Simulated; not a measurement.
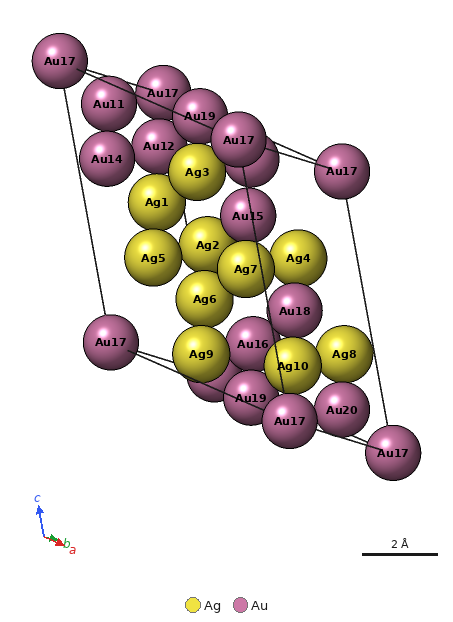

*The input geometry (spheres-only view of the cell of the calculation, seen at an oblique angle; atoms are numbered from 1 in the order of the input). An atom can appear more than once, as a periodic image.*

# AgAu: geometry relaxation (part 1 of 3)

The run: geometry relaxation of AgAu (P1, 20 atoms in the cell). Method and program: DFT PBE, scalar-relativistic, plane waves, PAW, no spin polarisation.

The structure was built on a prototype by a generator; it need not be a known phase. It belongs to a series of runs on one base structure; here: elements placed on the fcc lattice at random. Figures and captions count atoms from 1; the log counts them from 0 in places.

## Input file
```yaml
crystal:
  lattice:
    - [-6.22867398, 4.15244932, 2.07622466]
    - [6.22867398, 4.15244932, -2.07622466]
    - [-2.07622466, -4.15244932, -6.22867398]
  atoms:
    - { symbol: Ag, position: [0.1986105121, 0.4029196365, 0.6003401747] }
    - { symbol: Ag, position: [0.2523519766, 0.7535055232, 0.5028469909] }
    - { symbol: Ag, position: [0.59633929, 0.2017425341, 0.7966840453] }
    - { symbol: Ag, position: [0.7031475934, 0.8965155031, 0.5978901959] }
    - { symbol: Ag, position: [0.2974942147, 0.0971688745, 0.3971731437] }
    - { symbol: Ag, position: [0.3528379939, 0.4521532072, 0.3050624378] }
    - { symbol: Ag, position: [0.7539823211, 0.2549192769, 0.5015674142] }
    - { symbol: Ag, position: [0.8457428401, 0.9488080023, 0.3031557275] }
    - { symbol: Ag, position: [0.4501363727, 0.151800233, 0.1027137209] }
    - { symbol: Ag, position: [0.9022116834, 0.3056209217, 0.2051834105] }
    - { symbol: Au, position: [0.0493333094, 0.3479851601, 0.9025611343] }
    - { symbol: Au, position: [0.0981597656, 0.7014005426, 0.8048485817] }
    - { symbol: Au, position: [0.5524598283, 0.8543673312, 0.9031577664] }
    - { symbol: Au, position: [0.1517732471, 0.05360152, 0.7025836929] }
    - { symbol: Au, position: [0.6523781828, 0.5493547528, 0.6965382344] }
    - { symbol: Au, position: [0.3940798281, 0.7960784423, 0.195370832] }
    - { symbol: Au, position: [0.003351335, 0.0011274913, 0.002504021] }
    - { symbol: Au, position: [0.799451682, 0.6004364422, 0.4060383579] }
    - { symbol: Au, position: [0.4982885823, 0.5003419788, 0.0009767704] }
    - { symbol: Au, position: [0.9496126936, 0.6484058622, 0.1016519049] }
  symmetry: { detect: false }
basis:
  ecutwfc: 420
kpoints:
  mp_grid: { grid: [2, 2, 2], shift: [0.5, 0.5, 0.5] }
hamiltonian:
  xc: pbe
scf:
  occupations: { method: gaussian, width: 0.1 }
  lower_state_search: "off"
output:
  forces: true
  stress: true
  eigenvalues: true
relax:
  adjacent_minimum: "off"
  f_tol: 0.04
  max_steps: 50
  cell: { stress_tol: 0.3 }
```

Run on 4 threads of Intel Xeon (Granite Rapids), 32 GiB of memory available, shared host.

Run as:
```bash
dft run input.yaml --threads 4 --pin off --max-ram 9216MiB --backend cpu --events-out ev --progress --plain --runs-dir out
```

## Output
```
Engine: dft, x86_64-unknown-linux-gnu
Pseudopotentials: kind: paw
Pseudopotential: Ag, paw, valence charge 19, recommended cutoff 420 eV (normal), Ag.paw
Pseudopotential: Au, paw, valence charge 19, recommended cutoff 420 eV (normal), Au.paw
Functional definition: PBE
  parameter kappa = 0.804
  parameter beta = 0.06672455060314922
  exchange = pbe_x(kappa = kappa, mu = beta*pi^2/3)
  correlation = pbe_c(beta = beta)
Crystal: 20 atoms, lattice volume = 358.000 Å³
Basis set: ecut = 420 eV, 7001 PW (Γ), exchange–correlation on 108×108×108 points (8 copies of the dense FFT grid, shifted against one another)
Bands: 228, of which v1, the nominal top of the filled ones, is band 190 counted from 1 (189 counted from 0)
Symmetry: 1 space group operations
k-points: 4 of 8 (time reversal used)
Non-local potential: Ag, projectors of the file, l = 0: 3, l = 1: 2, l = 2: 2, l = 3: 1
Non-local potential: Au, projectors of the file, l = 0: 3, l = 1: 2, l = 2: 2, l = 3: 1
PAW form: soft (Blöchl's): semilocal exchange-correlation on the pseudo side does not see the compensation charge
PAW one-centre angular grid: Ag, 590 points (default); XC on 64 Gauss nodes
PAW one-centre angular grid: Au, 590 points (default); XC on 64 Gauss nodes
Initial density: superposition of atomic densities (neutral atoms: chi_scale 0, normalization atom), corrected by the library's trained network
Initial wavefunctions: pseudopotential atomic-orbital guess
Functional: x = pbe(κ = 0.804, μ = 0.2195149727645171), c = pbe(β = 0.06672455060314922)
SCF iter   1: F=—  HF=-207399.301720 eV  |F-HF|=—  |Δ(HF+E_count)|=         —  Δρ=2.36e-3  dr2=2.18e-2  ethr=1.77e-3  ⟨swp⟩=4.2  Hψ=2726  notcnv=0  defer=54
preconditioner: auto → Resta (q_TF=auto, 2.756 Å⁻¹)  ε∞=9.1  [insulator: Δε(μ)=0.133 eV  Ē_g=10.198 eV  σ=0.100 eV  W_gap=0.51  n_scr=138 (ndim 8)  ℏωp=29.1 eV  f_vac=0.000  D(μ)=10.26/eV (n_scr^D=70)  ε∞_Penn≈9.1]
SCF iter   2: F=—  HF=-207399.311009 eV  |F-HF|=—  |Δ(HF+E_count)|=   9.29e-3  Δρ=1.28e-3  dr2=5.79e-3  ethr=5.74e-6  ⟨swp⟩=2.0  Hψ=1492  notcnv=0  defer=67
SCF iter   3: F=—  HF=-207399.310867 eV  |F-HF|=—  |Δ(HF+E_count)|=   1.42e-4  Δρ=3.52e-4  dr2=5.58e-4  ethr=1.52e-6  ⟨swp⟩=2.0  Hψ=1226  notcnv=0  defer=67
SCF iter   4: F=—  HF=-207399.310822 eV  |F-HF|=—  |Δ(HF+E_count)|=   4.43e-5  Δρ=1.04e-4  dr2=3.86e-5  ethr=1.47e-7  ⟨swp⟩=2.0  Hψ=1312  notcnv=0  defer=67
SCF iter   5: F=—  HF=-207399.310498 eV  |F-HF|=—  |Δ(HF+E_count)|=   3.24e-4  Δρ=3.77e-5  dr2=4.80e-6  ethr=1.02e-8  ⟨swp⟩=2.0  Hψ=1285  notcnv=0  defer=67
SCF iter   6: F=—  HF=-207399.310498 eV  |F-HF|=—  |Δ(HF+E_count)|=   3.30e-7  Δρ=1.21e-5  dr2=4.34e-7  ethr=1.26e-9  ⟨swp⟩=2.0  Hψ=1345  notcnv=0  defer=67
SCF iter   7: F=-207399.310498 eV  HF=-207399.310498 eV  |F-HF|=5.50e-9  |Δ(HF+E_count)|=   6.59e-8  Δρ=2.83e-6  dr2=2.82e-8  ethr=2.63e-11  ⟨swp⟩=9.0  Hψ=4030  notcnv=0
SCF 1 converged in 7 iterations: F = -207399.310498 eV  dr2 = 2.82e-8
  greatest PAW one-centre occupation: 1.000 electrons in one spin orbital (limit 2), on the Ag atom at site 1 (counted from 0), in its partial waves of l = 0
relax step   1: F+E_penalty+E_count = -207399.31049763 eV  Δ(F+E_penalty+E_count) = +0.000e0 eV  max|allowed force component| = 4.259e-1 eV/Å  Δτ_max = 0.0000 Å  P = +0.281 GPa  Ω = 358.000 Å³  (7 SCF iters, dr2 threshold 1.00e-7 eV, accepted)
Crystal: 20 atoms, lattice volume = 358.611 Å³
Basis set: ecut = 420 eV, 6989 PW (Γ), exchange–correlation on 108×108×108 points (8 copies of the dense FFT grid, shifted against one another)
Initial density: handed on by an earlier stage of this run
Initial wavefunctions: those handed on with the density
iter 1 solved again at ethr=8.99e-5 eV; its pass at ethr=3.10e-3 eV (dr2=3.42e-1 eV) is discarded
SCF iter   1: F=—  HF=-207399.487856 eV  |F-HF|=—  |Δ(HF+E_count)|=         —  Δρ=8.08e-3  dr2=3.45e-1  ethr=8.99e-5  ⟨swp⟩=2.2  Hψ=3791  notcnv=0
preconditioner: auto → Resta (q_TF=auto, 2.755 Å⁻¹)  ε∞=9.0  [insulator: Δε(μ)=0.182 eV  Ē_g=10.252 eV  σ=0.100 eV  W_gap=0.59  n_scr=138 (ndim 8)  ℏωp=29.1 eV  f_vac=0.000  D(μ)=8.44/eV (n_scr^D=54)  ε∞_Penn≈9.0]
SCF iter   2: F=—  HF=-207399.414202 eV  |F-HF|=—  |Δ(HF+E_count)|=   7.37e-2  Δρ=4.12e-3  dr2=8.09e-2  ethr=8.99e-5  ⟨swp⟩=2.0  Hψ=1351  notcnv=0
SCF iter   3: F=—  HF=-207399.392524 eV  |F-HF|=—  |Δ(HF+E_count)|=   2.17e-2  Δρ=7.57e-4  dr2=1.96e-3  ethr=2.13e-5  ⟨swp⟩=2.0  Hψ=1352  notcnv=0
SCF iter   4: F=—  HF=-207399.392169 eV  |F-HF|=—  |Δ(HF+E_count)|=   3.55e-4  Δρ=3.07e-4  dr2=3.68e-4  ethr=5.16e-7  ⟨swp⟩=2.2  Hψ=1521  notcnv=0
SCF iter   5: F=—  HF=-207399.392114 eV  |F-HF|=—  |Δ(HF+E_count)|=   5.48e-5  Δρ=8.27e-5  dr2=2.85e-5  ethr=9.69e-8  ⟨swp⟩=2.0  Hψ=1239  notcnv=0
SCF iter   6: F=—  HF=-207399.392115 eV  |F-HF|=—  |Δ(HF+E_count)|=   1.17e-6  Δρ=4.95e-5  dr2=9.38e-6  ethr=7.50e-9  ⟨swp⟩=2.0  Hψ=1625  notcnv=0
SCF iter   7: F=-207399.392113 eV  HF=-207399.392113 eV  |F-HF|=1.02e-8  |Δ(HF+E_count)|=   1.85e-6  Δρ=7.23e-6  dr2=1.96e-7  ethr=5.26e-10  ⟨swp⟩=5.0  Hψ=3913  notcnv=0
SCF 2 converged in 7 iterations: F = -207399.392113 eV  dr2 = 1.96e-7
[... from here on the iterations of each SCF are left out, up to the last one ...]
relax step   2: F+E_penalty+E_count = -207399.39211314 eV  Δ(F+E_penalty+E_count) = -8.162e-2 eV  max|allowed force component| = 3.759e-1 eV/Å  Δτ_max = 0.1267 Å  P = +0.032 GPa  Ω = 358.611 Å³  energy of the carried Pulay correction = -2.276e-4 eV  (7 SCF iters, dr2 threshold 2.00e-6 eV, accepted)
Crystal: 20 atoms, lattice volume = 362.174 Å³
Basis set: ecut = 420 eV, 7047 PW (Γ), exchange–correlation on 108×108×108 points (8 copies of the dense FFT grid, shifted against one another)
preconditioner: auto → Resta (q_TF=auto, 2.750 Å⁻¹)  ε∞=9.2  [insulator: Δε(μ)=0.200 eV  Ē_g=10.087 eV  σ=0.100 eV  W_gap=0.58  n_scr=124 (ndim 8)  ℏωp=28.9 eV  f_vac=0.000  D(μ)=9.11/eV (n_scr^D=68)  ε∞_Penn≈9.2]
SCF 3 converged in 7 iterations: F = -207399.440295 eV  dr2 = 1.41e-7
relax step   3: F+E_penalty+E_count = -207399.44029458 eV  Δ(F+E_penalty+E_count) = -4.818e-2 eV  max|allowed force component| = 8.505e-2 eV/Å  Δτ_max = 0.0719 Å  P = -1.303 GPa  Ω = 362.174 Å³  energy of the carried Pulay correction = -1.548e-3 eV  (7 SCF iters, dr2 threshold 2.00e-6 eV, accepted)
Crystal: 20 atoms, lattice volume = 357.068 Å³
Basis set: ecut = 420 eV, 6937 PW (Γ), exchange–correlation on 108×108×108 points (8 copies of the dense FFT grid, shifted against one another)
preconditioner: auto → Kerker (q_TF=auto, 2.757 Å⁻¹)  [metal: Δε(μ)=0.041 eV  Ē_g=10.241 eV  σ=0.100 eV  W_gap=0.23  n_scr=122 (ndim 8)  ℏωp=29.1 eV  f_vac=0.000  D(μ)=8.59/eV (n_scr^D=56)]
SCF 4 converged in 7 iterations: F = -207399.518193 eV  dr2 = 1.97e-7
relax step   4: F+E_penalty+E_count = -207399.51819302 eV  Δ(F+E_penalty+E_count) = -7.790e-2 eV  max|allowed force component| = 4.556e-2 eV/Å  Δτ_max = 0.0219 Å  P = +0.184 GPa  Ω = 357.068 Å³  energy of the carried Pulay correction = +3.483e-4 eV  (7 SCF iters, dr2 threshold 2.00e-6 eV, accepted)
Crystal: 20 atoms, lattice volume = 356.935 Å³
Basis set: ecut = 420 eV, 6961 PW (Γ), exchange–correlation on 108×108×108 points (8 copies of the dense FFT grid, shifted against one another)
preconditioner: auto → Kerker (q_TF=auto, 2.757 Å⁻¹)  [metal: Δε(μ)=0.070 eV  Ē_g=10.251 eV  σ=0.100 eV  W_gap=0.38  n_scr=126 (ndim 8)  ℏωp=29.2 eV  f_vac=0.000  D(μ)=6.47/eV (n_scr^D=36)]
SCF 5 converged in 7 iterations: F = -207399.536771 eV  dr2 = 1.03e-7
relax step   5: F+E_penalty+E_count = -207399.53677069 eV  Δ(F+E_penalty+E_count) = -1.858e-2 eV  max|allowed force component| = 4.196e-2 eV/Å  Δτ_max = 0.0163 Å  P = +0.409 GPa  Ω = 356.935 Å³  energy of the carried Pulay correction = +3.978e-4 eV  (7 SCF iters, dr2 threshold 1.07e-6 eV, accepted)
Crystal: 20 atoms, lattice volume = 358.739 Å³
Basis set: ecut = 420 eV, 7039 PW (Γ), exchange–correlation on 108×108×108 points (8 copies of the dense FFT grid, shifted against one another)
preconditioner: auto → Kerker (q_TF=auto, 2.755 Å⁻¹)  [metal: Δε(μ)=0.086 eV  Ē_g=10.214 eV  σ=0.100 eV  W_gap=0.46  n_scr=132 (ndim 8)  ℏωp=29.1 eV  f_vac=0.000  D(μ)=4.82/eV (n_scr^D=18)]
SCF 6 converged in 6 iterations: F = -207399.562702 eV  dr2 = 1.58e-6
relax step   6: F+E_penalty+E_count = -207399.56270153 eV  Δ(F+E_penalty+E_count) = -2.593e-2 eV  max|allowed force component| = 8.632e-2 eV/Å  Δτ_max = 0.0161 Å  P = -0.072 GPa  Ω = 358.739 Å³  energy of the carried Pulay correction = -2.753e-4 eV  (6 SCF iters, dr2 threshold 2.00e-6 eV, accepted)
Crystal: 20 atoms, lattice volume = 358.181 Å³
Basis set: ecut = 420 eV, 7019 PW (Γ), exchange–correlation on 108×108×108 points (8 copies of the dense FFT grid, shifted against one another)
preconditioner: auto → Kerker (q_TF=auto, 2.755 Å⁻¹)  [metal: Δε(μ)=0.090 eV  Ē_g=10.222 eV  σ=0.100 eV  W_gap=0.48  n_scr=132 (ndim 8)  ℏωp=29.1 eV  f_vac=0.000  D(μ)=4.63/eV (n_scr^D=18)]
SCF 7 converged in 6 iterations: F = -207399.579033 eV  dr2 = 6.72e-7
relax step   7: F+E_penalty+E_count = -207399.57903252 eV  Δ(F+E_penalty+E_count) = -1.633e-2 eV  max|allowed force component| = 2.271e-2 eV/Å  Δτ_max = 0.0215 Å  P = +0.056 GPa  Ω = 358.181 Å³  energy of the carried Pulay correction = -6.766e-5 eV  (6 SCF iters, dr2 threshold 1.32e-6 eV, accepted)
Crystal: 20 atoms, lattice volume = 358.897 Å³
Basis set: ecut = 420 eV, 7037 PW (Γ), exchange–correlation on 108×108×108 points (8 copies of the dense FFT grid, shifted against one another)
preconditioner: auto → Resta (q_TF=auto, 2.754 Å⁻¹)  ε∞=9.1  [insulator: Δε(μ)=0.112 eV  Ē_g=10.206 eV  σ=0.100 eV  W_gap=0.57  n_scr=132 (ndim 8)  ℏωp=29.1 eV  f_vac=0.000  D(μ)=4.37/eV (n_scr^D=16)  ε∞_Penn≈9.1]
SCF 8 converged in 6 iterations: F = -207399.581269 eV  dr2 = 1.04e-7
relax step   8: F+E_penalty+E_count = -207399.58126914 eV  Δ(F+E_penalty+E_count) = -2.237e-3 eV  max|allowed force component| = 2.148e-2 eV/Å  Δτ_max = 0.0121 Å  P = -0.187 GPa  Ω = 358.897 Å³  energy of the carried Pulay correction = -3.341e-4 eV  (6 SCF iters, dr2 threshold 2.90e-7 eV, accepted)
Crystal: 20 atoms, lattice volume = 358.046 Å³
Basis set: ecut = 420 eV, 7003 PW (Γ), exchange–correlation on 108×108×108 points (8 copies of the dense FFT grid, shifted against one another)
preconditioner: auto → Resta (q_TF=auto, 2.755 Å⁻¹)  ε∞=9.1  [insulator: Δε(μ)=0.158 eV  Ē_g=10.225 eV  σ=0.100 eV  W_gap=0.74  n_scr=132 (ndim 8)  ℏωp=29.1 eV  f_vac=0.000  D(μ)=3.13/eV (n_scr^D=12)  ε∞_Penn≈9.1]
SCF 9 converged in 6 iterations: F = -207399.583583 eV  dr2 = 3.49e-8
relax step   9: F+E_penalty+E_count = -207399.58358323 eV  Δ(F+E_penalty+E_count) = -2.314e-3 eV  max|allowed force component| = 1.497e-2 eV/Å  Δτ_max = 0.0073 Å  P = +0.099 GPa  Ω = 358.046 Å³  energy of the carried Pulay correction = -1.716e-5 eV  (6 SCF iters, dr2 threshold 3.11e-7 eV, accepted)
Initial wavefunctions: pseudopotential atomic-orbital guess (no wavefunctions were taken with the density)
iter 1 solved again at ethr=1.02e-8 eV; its pass at ethr=3.10e-3 eV (dr2=3.88e-5 eV) is discarded
SCF iter   1: F=—  HF=-207399.580254 eV  |F-HF|=—  |Δ(HF+E_count)|=         —  Δρ=4.05e-4  dr2=2.10e-5  ethr=1.02e-8  ⟨swp⟩=3.2  Hψ=5180  notcnv=0
preconditioner: auto → Resta (q_TF=auto, 2.755 Å⁻¹)  ε∞=9.1  [insulator: Δε(μ)=0.155 eV  Ē_g=10.226 eV  σ=0.100 eV  W_gap=0.73  n_scr=132 (ndim 8)  ℏωp=29.1 eV  f_vac=0.000  D(μ)=3.19/eV (n_scr^D=12)  ε∞_Penn≈9.1]
SCF iter   2: F=—  HF=-207399.581957 eV  |F-HF|=—  |Δ(HF+E_count)|=   1.70e-3  Δρ=2.06e-4  dr2=5.45e-6  ethr=5.52e-9  ⟨swp⟩=1.0  Hψ=912  notcnv=0
SCF iter   3: F=—  HF=-207399.582518 eV  |F-HF|=—  |Δ(HF+E_count)|=   5.61e-4  Δρ=6.15e-6  dr2=7.11e-8  ethr=1.43e-9  ⟨swp⟩=2.0  Hψ=1352  notcnv=0
SCF iter   4: F=-207399.582518 eV  HF=-207399.582518 eV  |F-HF|=1.64e-8  |Δ(HF+E_count)|=   5.95e-8  Δρ=2.24e-6  dr2=5.10e-9  ethr=1.89e-12  ⟨swp⟩=6.0  Hψ=3438  notcnv=0
SCF 10 converged in 4 iterations: F = -207399.582518 eV  dr2 = 5.10e-9
relax step  10: F+E_penalty+E_count = -207399.58251844 eV  Δ(F+E_penalty+E_count) = +1.065e-3 eV  max|allowed force component| = 1.501e-2 eV/Å  Δτ_max = 0.0000 Å  P = +0.097 GPa  Ω = 358.046 Å³  stress off target by 2.02e-1 GPa  SCF on the basis re-selected at this cell (its energy is not comparable with the rows above)  (4 SCF iters)
```

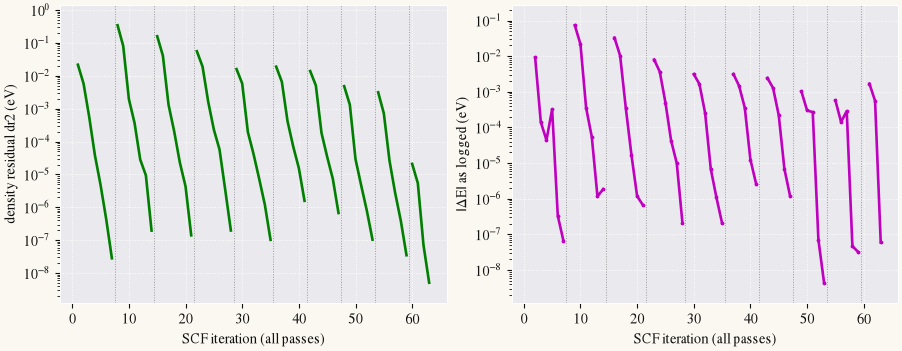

*Convergence of the self-consistent field: density residual dr2 and size of the energy change against the SCF iteration. The dotted lines part the SCF passes of the relaxation: geometry steps, rejected trials and re-solves on a re-selected basis.*

The 10 passes take 4 to 7 iterations each, 63 in all.

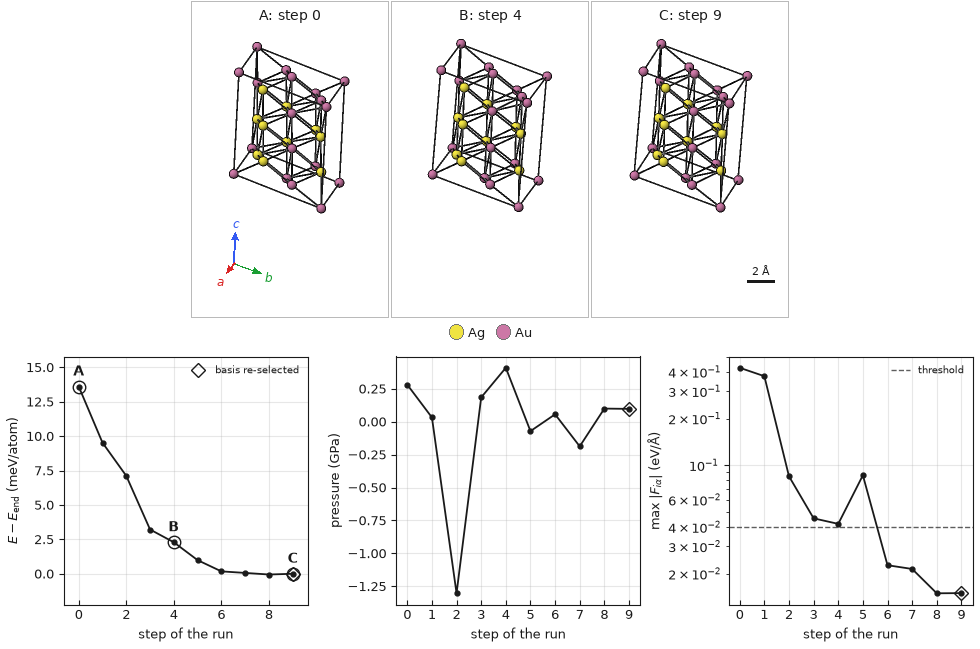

*Frames of the relaxation (ball-and-stick view of the cell of the calculation, seen slightly off an axis) above the curves, on which the letters mark them (the first geometry is step 0 here and step 1 in the log).*

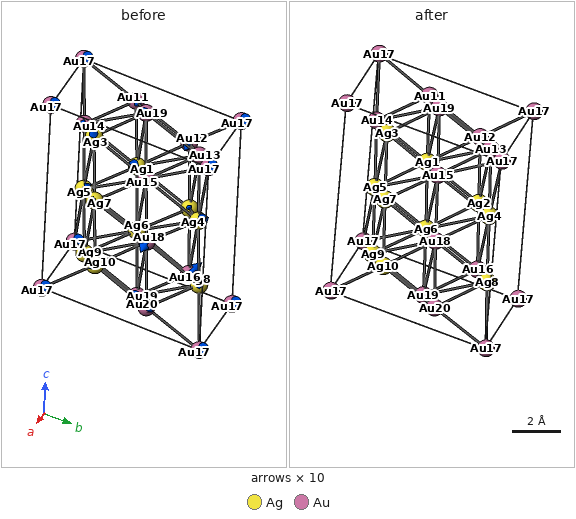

*Before (left) and after (right) the relaxation, at one scale (ball-and-stick view of the cell of the calculation, seen slightly off an axis). The blue arrows give the displacements (without the part carried along by the change of the cell), magnified 10 times.*

The largest move relative to the cell is that of Au17, 0.085 Å. Largest moves by element: Au 0.085 Å, Ag 0.076 Å. The drawn cell changes at constant volume: a 7.769 → 7.623 Å (−1.9 %), b 7.769 → 7.538 Å (−3.0 %), c 7.769 → 7.986 Å (+2.8 %), α 106.6° → 103.8°, β 106.6° → 108.5°, γ 115.4° → 114.4°. Among the contacts that change: Ag4–Ag7 2.981 → 2.826 Å, Ag4–Au18 2.868 → 3.009 Å, Au12–Au17 2.897 → 3.030 Å, Au15–Au18 2.855 → 2.981 Å. The space group stays P1 (No. 1). After 8 geometry steps the energy has fallen by 13.7 meV per atom. The largest force component goes from 0.43 to 0.015 eV/Å. The pressure goes from 0.28 to 0.10 GPa. A last SCF at the same geometry on a re-selected plane-wave basis shifts the energy by +0.1 meV per atom. (Atoms are counted from 1 in the order of the input.)

```
basis re-selected at this cell: Δ(F+E_penalty+E_count) = +1.065e-3 eV, ΔP = -0.002 GPa vs the last step (what re-selecting the basis moved, of the pressure what is left beyond the Pulay correction that the steps carried, after the strain that the cell walked since its last selection, with what the two solves' SCF thresholds leave and, on support functions, any second-order correction that the steps lacked; it is no measure of the basis error at this ecutwfc). This SCF's stress stands 2.02e-1 GPa from its target on what of the cell is left free (relax.cell.stress_tol is 3.00e-1 GPa) and its largest allowed force component is 1.50e-2 eV/Å (relax.f_tol is 4.00e-2 eV/Å): within both
SCF converged after 4 iterations
Free energy (F): -207399.582518 eV
Harris-Foulkes:  -207399.582518 eV  (|F-HF|=1.64e-8)
Internal energy: -207399.566555 eV  (E = F + TS)
E sigma→0 (E₀):  -207399.574537 eV
Entropy (-TS):   -0.015963 eV (-0.798 meV/atom)
Fermi energy:    17.611827 eV
```

The PBE cell relaxation behind this (20 atoms in its input) took 64 s on 4 threads of Intel Xeon 6975P-C (Granite Rapids). The machine was shared with other jobs. The program was a development build.
